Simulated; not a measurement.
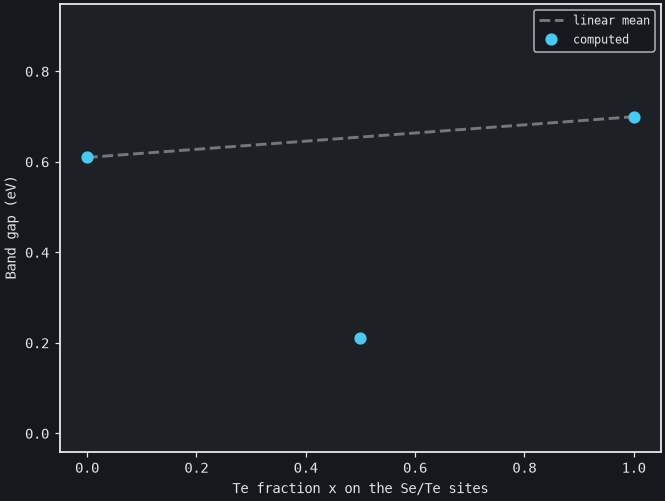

Band gap against composition for ordered alloys between CdSe (x = 0) and CdTe (x = 1) on the wurtzite lattice, each cell relaxed with r2SCAN. Gaps are the smallest over the k points computed, and direct or indirect in the zone of each ordered cell. Computed with an electronic-structure code: PBE, built-in PAW set, no spin polarisation, no spin-orbit coupling.

Question: How large is the bowing?

Answer: With b = (linear mean − gap)/[x(1 − x)], the cells give 1.8 eV for Cd2TeSe (P3m1).

| cell | x | atoms | space group | volume (Å³/atom) | gap (eV) | kind |
| --- | --- | --- | --- | --- | --- | --- |
| CdSe | 0.00 | 4 | P6_3mc | 28.87 | 0.61 | direct |
| Cd2TeSe | 0.50 | 4 | P3m1 | 32.03 | 0.21 | direct |
| CdTe | 1.00 | 4 | P6_3mc | 35.32 | 0.70 | direct |

The end compounds differ by 7.0 % in lattice parameter (cube root of the volume). Small ordered cells aren't random alloys; their gaps depend on the ordering. LDA, GGA and most meta-GGA functionals understate gaps. Spin-orbit coupling is left out, which matters for Te and Se. Cd2TeSe: the cell was built by a generator and needn't be a form met in nature. The usual form of CdTe is zincblende.

Wall times with 4 atoms in the input: PBE single point (2 runs), 4.3 to 8.8 s each on 4 threads; PBE band structure, 20 s on 2 threads. They ran on various Arm Neoverse and Intel Xeon processors. This isn't a like-for-like benchmark. The hosts were shared with other jobs. The program was a development build.
